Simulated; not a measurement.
# Geometry relaxation of Ca3TlN (part 1 of 3)

- system: Ca3TlN (Pm-3m, 5 atoms in the cell)
- method: DFT with PBE, PAW plane waves, no spin polarisation

The structure is a generated one, with these elements put on the sites of a known structure type; it need not be a known phase. Figures and captions count atoms from 1; the log counts them from 0 in places.

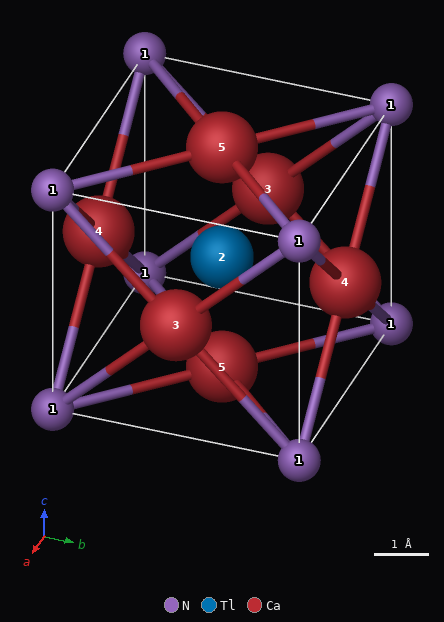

**Figure 1.** The structure as given in the input (ball-and-stick view of the cell of the calculation, seen at an oblique angle; atoms are numbered from 1 in the order of the input).

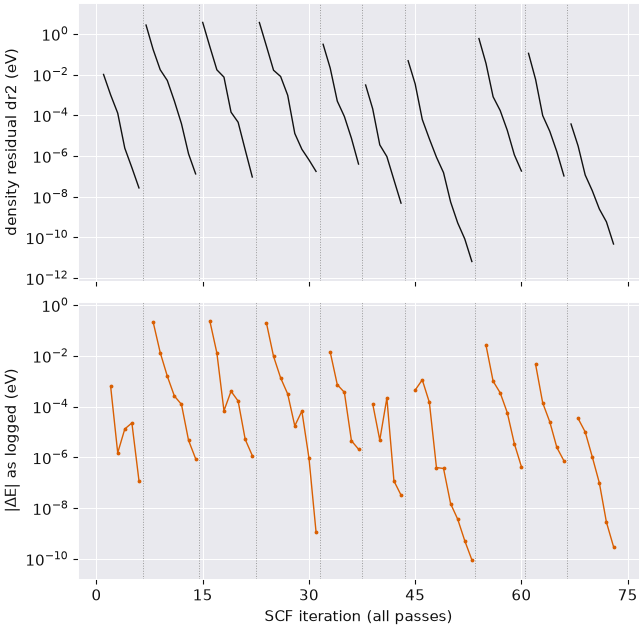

**Figure 2.** Convergence of the self-consistent field: density residual dr2 and size of the energy change against the SCF iteration. The dotted lines part the SCF passes of the relaxation: geometry steps, rejected trials and re-solves on a re-selected basis. The 10 passes take 6 to 10 iterations each, 73 in all.

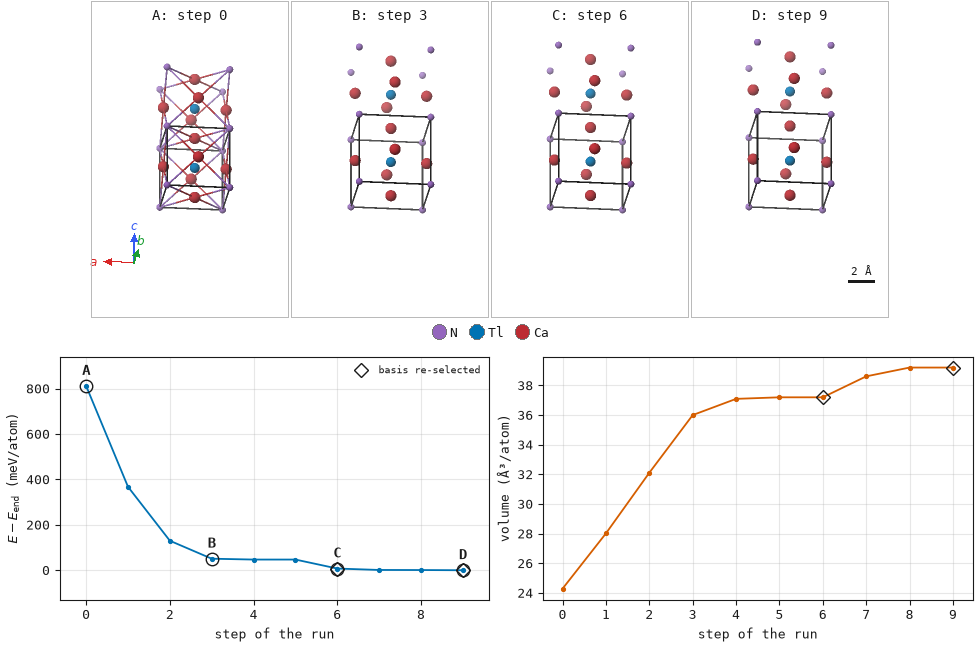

**Figure 3.** Frames of the relaxation (ball-and-stick view of the cell of the calculation, repeated 1 × 1 × 2, seen at an oblique angle) above the curves, on which the letters mark them (the first geometry is step 0 here and step 1 in the log).

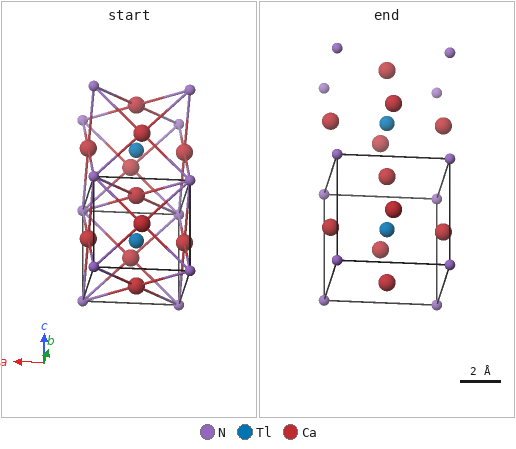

**Figure 4.** Before (left) and after (right) the relaxation, at one scale (ball-and-stick view of the cell of the calculation, repeated 1 × 1 × 2, seen at an oblique angle). No atom moves by more than 0.005 Å relative to the cell. Cell: a = b = c 4.952 → 5.809 Å (+17.3 %). Volume +61.4 %. Distances before and after: N1–Ca3 3.502 → 4.108 Å. The space group stays Pm-3m (No. 221). The energy falls by 811 meV per atom in 7 geometry steps. All forces vanish by symmetry, so only the cell relaxes. The pressure goes from 25.83 to 0.01 GPa. 1 further SCF at an unchanged geometry re-selected the plane-wave basis for the new cell. The energy change given includes the shifts at the re-selections in mid-walk, which come without any move. A last SCF at the same geometry on a re-selected plane-wave basis shifts the energy by −0.9 meV per atom. (Atoms are counted from 1 in the order of the input.)

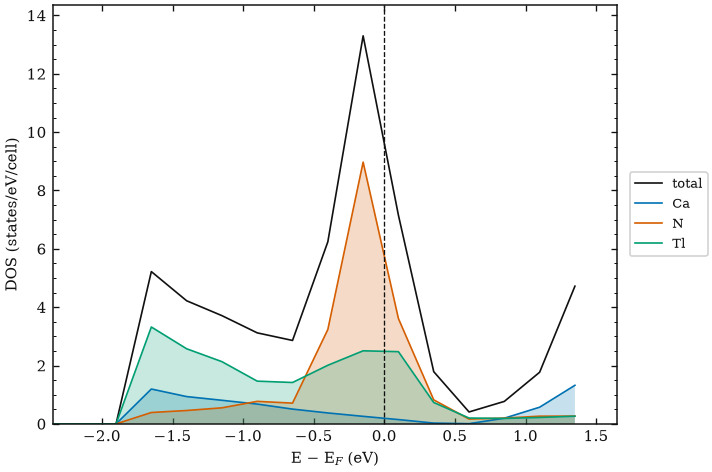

**Figure 5.** Density of states (projected on Löwdin-orthogonalised atomic shells), with energies from the Fermi level. There are states at the Fermi level: a metal at this level of theory. The curves stop near 1.3 eV above the Fermi level, where the computed bands end.

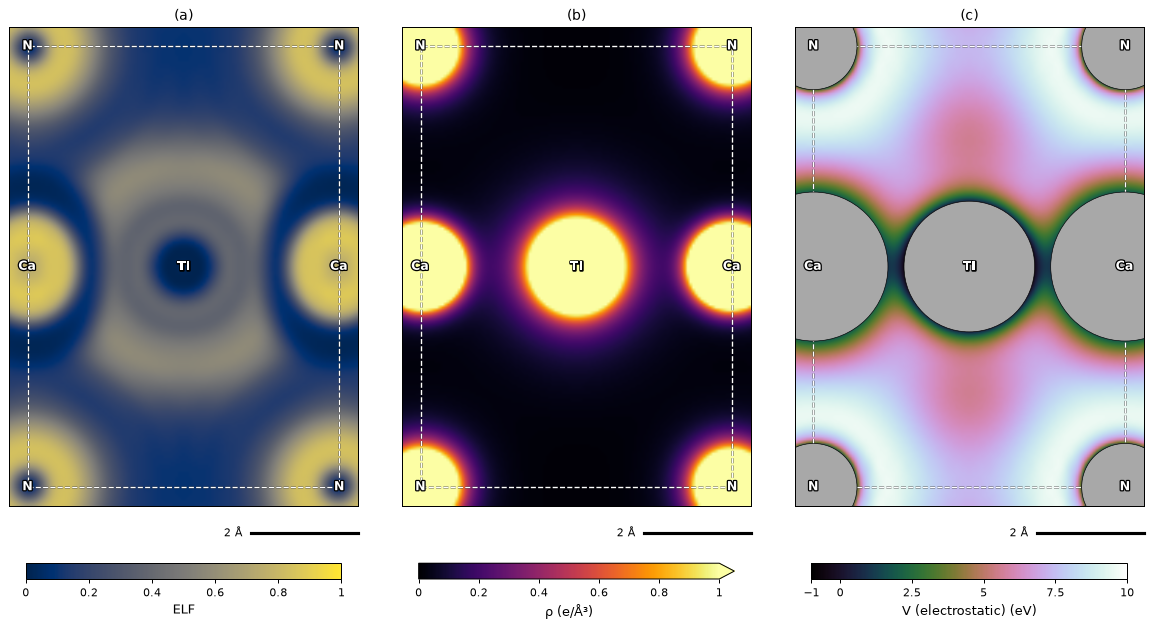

**Figure 6.** (a) ELF; (b) valence pseudo-density; (c) electrostatic potential energy of an electron on the (101̄) plane of the conventional cell. Grey discs, where drawn, cover atomic cores. The section cuts through N, Tl and Ca sites. Ca–Tl (2.90 Å): ρ at the midpoint is about 0.23 e/Å³, with its minimum of 0.2 e/Å³ about 1.3 Å from Ca; the ELF is about 0.30 at the midpoint (no shared electron pair). Away from the nuclei the density in this plane falls to 0.01 e/Å³ at its lowest. The strong features right at Ca lie inside the PAW spheres (semicore, d or f shells) and say nothing about bonding. Outside the cores the potential energy rises away from the atoms and is highest about 1.3 Å from the nearest atoms; outside the discs it spans about 10 eV, and its zero is arbitrary. In a PAW calculation such maps are meaningful between the atoms, not at the nuclei.

The input that produced these results follows, with the program's output.

## The input
```yaml
crystal:
  lattice:
    - [4.952182, 0.0, 0.0]
    - [0.0, 4.952182, 0.0]
    - [0.0, 0.0, 4.952182]
  atoms:
    - { symbol: "N", position: [0.0, 0.0, 0.0] }
    - { symbol: Tl, position: [0.5, 0.5, 0.5] }
    - { symbol: Ca, position: [0.0, 0.5, 0.5] }
    - { symbol: Ca, position: [0.5, 0.0, 0.5] }
    - { symbol: Ca, position: [0.5, 0.5, 0.0] }
  symmetry: { tolerance: 0.0003 }
kpoints:
  mp_grid: { grid: [7, 7, 7], shift: [0, 0, 0] }
magnetization:
  spin_polarized: false
scf:
  occupations: { method: gaussian, width: 0.051 }
  lower_state_search: "off"
hamiltonian:
  pseudopotentials: { kind: paw }
  xc: pbe
basis:
  ecutwfc: 420
  fft_grid_basis: typed
relax:
  max_steps: 80
  cell: { p_target: 0.0 }
  f_tol: 0.03
output:
  forces: true
  stress: true
  eigenvalues: true
  bader: true
  populations: true
  elf: true
  write_potential: true
  volumetric_format: npy
  dos:
    e_range: [-12, 8]
    de: 0.05
    projected: { site_lists: { Ca: [Ca], "N": ["N"], Tl: [Tl] } }
  write_density: true
checkpoint:
  read: saved_state
```

Run as:
```bash
dft run input.yaml --threads 2 --pin off --max-ram 3584MiB --backend cpu --events-out ev --progress --plain --runs-dir out
```

## Log
```
Warning: checkpoint.read: basis.xc_grid differs: saved 1, current 2 (points along each axis for each point of the dense box; where the key is left out runs that use forces, runs that use the stress, dielectric runs by a finite field, finite-displacement phonons, runs of phonons.displacement_patterns under a GGA or a meta-GGA, phonons by method: dfpt, dielectric runs by the response, runs on support functions, runs on PAW files under a meta-GGA or a hybrid on one, runs at kind: all_electron or under a hybrid on a GGA, runs under a text's formulas of a gradient, and runs on PAW files that evaluate rPW86 or Becke's exchange or LYP's correlation can take a finer level, which can go by the root key accuracy; a number is taken as typed: the saved number, typed, holds this deck to the state's level, where the deck is accepted there); the SCF iterates at this deck's level from the saved density; a trajectory continued from that state goes on on another energy surface; basis.xc_grid: 1, typed and accepted, keeps it on the saved one
Engine: dft, x86_64-unknown-linux-gnu
Pseudopotentials: kind: paw
Pseudopotential: N, paw, valence charge 5, recommended cutoff 420 eV (normal), N.paw
Pseudopotential: Tl, paw, valence charge 13, recommended cutoff 420 eV (normal), Tl.paw
Pseudopotential: Ca, paw, valence charge 10, recommended cutoff 420 eV (normal), Ca.paw
Functional definition: PBE
  parameter kappa = 0.804
  parameter beta = 0.06672455060314922
  exchange = pbe_x(kappa = kappa, mu = beta*pi^2/3)
  correlation = pbe_c(beta = beta)
Crystal: 5 atoms, lattice volume = 121.448 Å³
Basis set: ecut = 420 eV, 2373 PW (Γ), exchange–correlation on 72×72×72 points (8 copies of the dense FFT grid, shifted against one another)
Bands: 29, of which v1, the nominal top of the filled ones, is band 24 counted from 1 (23 counted from 0)
Symmetry: 48 space group operations
Space group: Pm-3m (ITA 221), of the structure as read, at distance tolerance 1.5e-3 Å
k-points: 20 of 343
Non-local potential: N, projectors of the file, l = 0: 2, l = 1: 2, l = 2: 1
Non-local potential: Tl, projectors of the file, l = 0: 2, l = 1: 2, l = 2: 2, l = 3: 1
Non-local potential: Ca, projectors of the file, l = 0: 3, l = 1: 2, l = 2: 2
PAW form: soft (Blöchl's): semilocal exchange-correlation on the pseudo side does not see the compensation charge
PAW one-centre angular grid: N, 110 points (default); XC on 64 Gauss nodes
PAW one-centre angular grid: Tl, 590 points (default); XC on 64 Gauss nodes
PAW one-centre angular grid: Ca, 110 points (default); XC on 64 Gauss nodes
Initial density: read from a saved state, or passed on in memory by an earlier SCF of this step, an earlier step, the calling program or the single point that the run made first
Initial wavefunctions: pseudopotential atomic-orbital guess
Functional: x = pbe(κ = 0.804, μ = 0.2195149727645171), c = pbe(β = 0.06672455060314922)
iter 1 solved again at ethr=1.15e-5 eV; its pass at ethr=3.10e-3 eV (dr2=5.52e-3 eV) is discarded
SCF iter   1: F=—  HF=-17269.574075 eV  |F-HF|=—  |Δ(HF+E_count)|=         —  Δρ=2.05e-3  dr2=1.01e-2  ethr=1.15e-5  ⟨swp⟩=2.2  Hψ=4154  notcnv=0
eigensolver tolerance schedule calibrated: the retry pair's looser diagonalisation under-reported the residual by θ = 0.45 (0.19/decade); ethr = c·dr2/N_el runs at the constant in force after the calibration composes with the one it found (an armed cap, an earlier calibration), c = 2.9e-2
preconditioner: auto → Kerker (q_TF=auto, 2.337 Å⁻¹)  [metal: Δε(μ)=0.012 eV  Ē_g=9.182 eV  σ=0.051 eV  W_gap=0.13  n_scr=26 (ndim 8)  ℏωp=16.5 eV  f_vac=0.000  D(μ)=5.25/eV (n_scr^D=32)]
SCF iter   2: F=—  HF=-17269.573454 eV  |F-HF|=—  |Δ(HF+E_count)|=   6.22e-4  Δρ=6.88e-4  dr2=1.00e-3  ethr=6.06e-6  ⟨swp⟩=2.0  Hψ=715  notcnv=0
SCF iter   3: F=—  HF=-17269.573455 eV  |F-HF|=—  |Δ(HF+E_count)|=   1.50e-6  Δρ=2.72e-4  dr2=1.27e-4  ethr=6.04e-7  ⟨swp⟩=2.2  Hψ=772  notcnv=0
SCF iter   4: F=—  HF=-17269.573468 eV  |F-HF|=—  |Δ(HF+E_count)|=   1.31e-5  Δρ=4.60e-5  dr2=2.40e-6  ethr=7.66e-8  ⟨swp⟩=2.8  Hψ=1066  notcnv=0
SCF iter   5: F=—  HF=-17269.573446 eV  |F-HF|=—  |Δ(HF+E_count)|=   2.26e-5  Δρ=1.34e-5  dr2=2.66e-7  ethr=1.44e-9  ⟨swp⟩=2.0  Hψ=1053  notcnv=0
SCF iter   6: F=-17269.573446 eV  HF=-17269.573446 eV  |F-HF|=3.02e-9  |Δ(HF+E_count)|=   1.21e-7  Δρ=3.53e-6  dr2=2.68e-8  ethr=6.01e-11  ⟨swp⟩=9.9  Hψ=3878  notcnv=0
SCF 1 converged in 6 iterations: F = -17269.573446 eV  dr2 = 2.68e-8
  greatest PAW one-centre occupation: 0.996 electrons in one spin orbital (limit 2), on the Ca atom at site 4 (counted from 0), in its partial waves of l = 0
relax step   1: F+E_penalty+E_count = -17269.57344573 eV  Δ(F+E_penalty+E_count) = +0.000e0 eV  max|allowed force component| = 7.910e-29 eV/Å  Δτ_max = 0.0000 Å  P = +25.825 GPa  Ω = 121.448 Å³  (6 SCF iters, dr2 threshold 1.00e-7 eV, accepted)
Crystal: 5 atoms, lattice volume = 140.090 Å³
Basis set: ecut = 420 eV, 2777 PW (Γ), exchange–correlation on 72×72×72 points (8 copies of the dense FFT grid, shifted against one another)
Initial density: handed on by an earlier stage of this run
Initial wavefunctions: those handed on with the density
SCF iter   1: F=—  HF=-17272.025652 eV  |F-HF|=—  |Δ(HF+E_count)|=         —  Δρ=2.86e-2  dr2=2.70e0  ethr=3.10e-3  ⟨swp⟩=8.9  Hψ=2825  notcnv=0
preconditioner: auto → Kerker (q_TF=auto, 2.282 Å⁻¹)  [metal: Δε(μ)=0.051 eV  Ē_g=9.004 eV  σ=0.051 eV  W_gap=0.42  n_scr=26 (ndim 8)  ℏωp=15.4 eV  f_vac=0.000  D(μ)=5.45/eV (n_scr^D=32)]
SCF iter   2: F=—  HF=-17271.809665 eV  |F-HF|=—  |Δ(HF+E_count)|=   2.16e-1  Δρ=6.03e-3  dr2=1.70e-1  ethr=3.10e-3  ⟨swp⟩=2.0  Hψ=809  notcnv=0  defer=11
SCF iter   3: F=—  HF=-17271.796270 eV  |F-HF|=—  |Δ(HF+E_count)|=   1.34e-2  Δρ=3.04e-3  dr2=1.72e-2  ethr=3.55e-4  ⟨swp⟩=2.0  Hψ=689  notcnv=0  defer=12
SCF iter   4: F=—  HF=-17271.794695 eV  |F-HF|=—  |Δ(HF+E_count)|=   1.58e-3  Δρ=9.81e-4  dr2=5.11e-3  ethr=3.58e-5  ⟨swp⟩=2.0  Hψ=745  notcnv=0  defer=12
SCF iter   5: F=—  HF=-17271.794435 eV  |F-HF|=—  |Δ(HF+E_count)|=   2.60e-4  Δρ=3.94e-4  dr2=4.99e-4  ethr=1.06e-5  ⟨swp⟩=1.9  Hψ=635  notcnv=0  defer=12
SCF iter   6: F=—  HF=-17271.794313 eV  |F-HF|=—  |Δ(HF+E_count)|=   1.22e-4  Δρ=1.13e-4  dr2=3.82e-5  ethr=1.04e-6  ⟨swp⟩=1.9  Hψ=619  notcnv=0  defer=12
SCF iter   7: F=—  HF=-17271.794317 eV  |F-HF|=—  |Δ(HF+E_count)|=   4.68e-6  Δρ=2.44e-5  dr2=1.27e-6  ethr=7.97e-8  ⟨swp⟩=2.0  Hψ=683  notcnv=0  defer=12
SCF iter   8: F=-17271.794318 eV  HF=-17271.794318 eV  |F-HF|=1.32e-8  |Δ(HF+E_count)|=   8.78e-7  Δρ=7.04e-6  dr2=1.31e-7  ethr=1.04e-9  ⟨swp⟩=12.9  Hψ=4245  notcnv=0
SCF 2 converged in 8 iterations: F = -17271.794318 eV  dr2 = 1.31e-7
```

Timing: the run behind this (5 atoms in its input) took 28 s of wall time on 2 threads of Intel Xeon 6975P-C (Granite Rapids). The host was shared with other jobs. The program was a development build.
